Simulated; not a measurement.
System: PtS₂, space group R-3m (No. 166) (cell built by us, not taken from a database).

Input file:
```
crystal:
  lattice:
    - [1.771719855, 1.0229029352, 5.336302201]
    - [-1.771719855, 1.0229029352, 5.336302201]
    - [0.0, -2.0458058704, 5.336302201]
  atoms:
    - { symbol: Pt, position: [0.0, 0.0, 0.0] }
    - { symbol: S, position: [0.7438577294, 0.7438577294, 0.7438577294] }
    - { symbol: S, position: [0.2561422706, 0.2561422706, 0.2561422706] }
basis:
  ecutwfc: 420
kpoints:
  mp_grid: { grid: [10, 10, 10] }
hamiltonian:
  xc: pbe
  dispersion: d3bj
scf:
  occupations: { method: fixed }
output:
  eigenvalues: true
phonons:
  method: dfpt
  dielectric: true
  rigid_motions: translations
  eigenvectors: true
  qmesh: [2, 2, 2]
  temperatures: { t_max: 1000, t_step: 100 }
  qpath:
    path:
      - [[0.0, 0.0, 0.0], [0.5, 0.5, 0.5], [0.80883724, 0.19116276, 0.5]]
      - [[0.5, -0.19116276, 0.19116276], [0.5, 0.0, 0.0], [0.0, 0.0, 0.0], [0.34558138, -0.34558138, 0.0]]
      - [[0.65441862, 0.0, 0.34558138], [0.5, 0.0, 0.5], [0.0, 0.0, 0.0]]
    npoints: 8
```

Run as:
```bash
dft run input.yaml --threads 1 --pin off --max-ram 2048MiB --backend cpu --events-out ev --progress --plain --runs-dir out
```

Calculation: harmonic phonon frequencies at the irreducible points of a q mesh with atoms at rest in the given cell, q in fractions of the reciprocal cell vectors, no long-range term at q = 0, imaginary frequencies are negative, the first points where there are many; plane waves with PAW datasets. Level: PBE with D3(BJ), no spin polarisation.

- wave cutoff: 420 eV
- k mesh: 10×10×10
- occupations: fixed
- pressure: 0 GPa
- phonon method: linear response
- q mesh: 2×2×2

Describe the result: the phonon frequencies at several wave vectors (in fractions of the reciprocal vectors of the given cell).

No frequency is imaginary, so the structure is stable to these displacements at the wave vectors computed. The highest mode among the wave vectors computed lies at 346.1 cm⁻¹, at (0 −0.5 −0.5) (at the zone centre itself the field of polar modes is left out).

| at | frequency (cm⁻¹) |
| --- | --- |
| (0 0 0) | 0.0 |
| (0 0 0) | 0.0 |
| (0 0 0) | 0.0 |
| (0 0 0) | 291.8 |
| (0 0 0) | 291.8 |
| (0 0 0) | 312.6 |
| (0 0 0) | 312.6 |
| (0 0 0) | 319.4 |
| (0 0 0) | 337.2 |
| (0 0 −0.5) | 107.0 |
| (0 0 −0.5) | 127.9 |
| (0 0 −0.5) | 194.5 |
| (0 0 −0.5) | 277.8 |
| (0 0 −0.5) | 279.9 |
| (0 0 −0.5) | 311.4 |
| (0 0 −0.5) | 316.1 |
| (0 0 −0.5) | 329.4 |
| (0 0 −0.5) | 343.1 |
| (0 −0.5 −0.5) | 99.6 |
| (0 −0.5 −0.5) | 129.5 |
| (0 −0.5 −0.5) | 195.2 |
| (0 −0.5 −0.5) | 272.2 |
| (0 −0.5 −0.5) | 278.7 |
| (0 −0.5 −0.5) | 315.7 |
| (0 −0.5 −0.5) | 318.8 |
| (0 −0.5 −0.5) | 325.7 |
| (0 −0.5 −0.5) | 346.1 |
| (−0.5 −0.5 −0.5) | 20.6 |
| (−0.5 −0.5 −0.5) | 20.6 |
| (−0.5 −0.5 −0.5) | 49.3 |
| (−0.5 −0.5 −0.5) | 291.8 |
| (−0.5 −0.5 −0.5) | 291.8 |
| (−0.5 −0.5 −0.5) | 313.0 |
| (−0.5 −0.5 −0.5) | 313.0 |
| (−0.5 −0.5 −0.5) | 328.3 |
| (−0.5 −0.5 −0.5) | 329.8 |

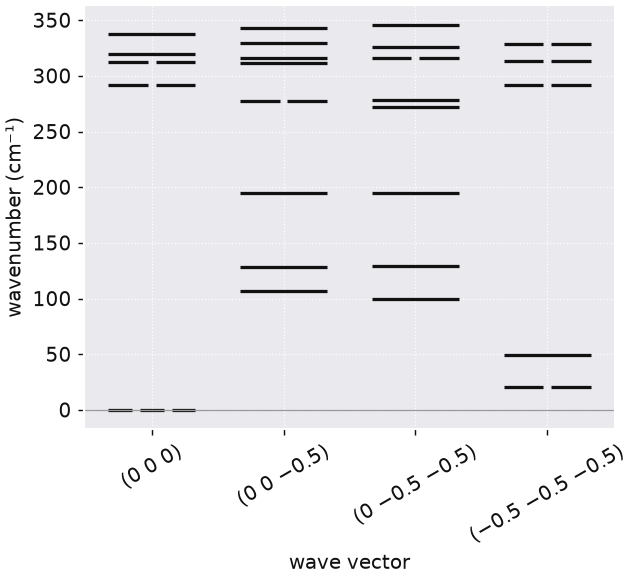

Imaginary frequencies are drawn as negative.

The PBE+D3(BJ) phonon run behind this took 12 min on one thread of Intel Xeon Platinum 8559C (Emerald Rapids), with a peak memory of 1.4 GiB. The host was shared with other jobs. The program was a development build.
